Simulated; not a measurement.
System: YbO, space group Fm-3m (No. 225), 2 atoms in the cell, rocksalt type.

```yaml
crystal:
  lattice:
    - [0.00000, 2.43000, 2.43000]
    - [2.43000, 0.00000, 2.43000]
    - [2.43000, 2.43000, 0.00000]
  atoms:
    - { symbol: Yb, position: [0.50000, 0.50000, 0.50000] }
    - { symbol: O, position: [0.00000, 0.00000, 0.00000] }
```

Method: DFT PBE0 form with exact-exchange fraction 0.3, scalar-relativistic, plane waves, PAW, no spin polarisation, 6×6×6 k mesh, 420 eV cutoff, Gaussian smearing of 0.05 eV.

What does the calculation give for the electronic structure?

There is a gap; over the k points computed it is 2.22 eV. By projected weight, the top eV of the valence band is Yb 4f almost alone. Over the range shown, the centre of the Yb 4f weight lies 0.4 eV below the valence-band top, and the shell is essentially full.

Spin-orbit coupling is left out, which matters for Yb.

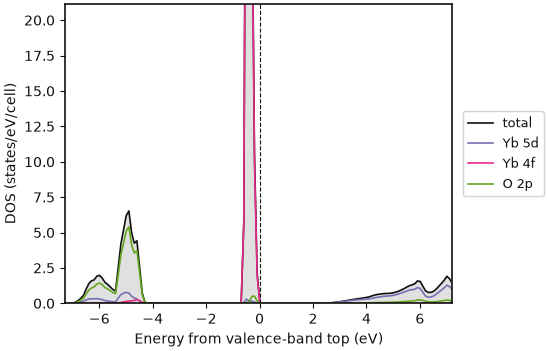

Density of states. Energies are counted from the top of the valence band. The partial curves are projected on Löwdin-orthogonalised atomic shells.

Run time: the run behind this (2 atoms in its input) took 13 s (wall time) on 4 threads of Arm Neoverse V1, with a peak memory of 0.83 GiB. Launch command: `dft run input.yaml --threads 4 --pin off --max-ram 6144MiB --backend cpu --events-out ev --progress --plain --runs-dir out`. The host was shared with other jobs. The program was a development build.
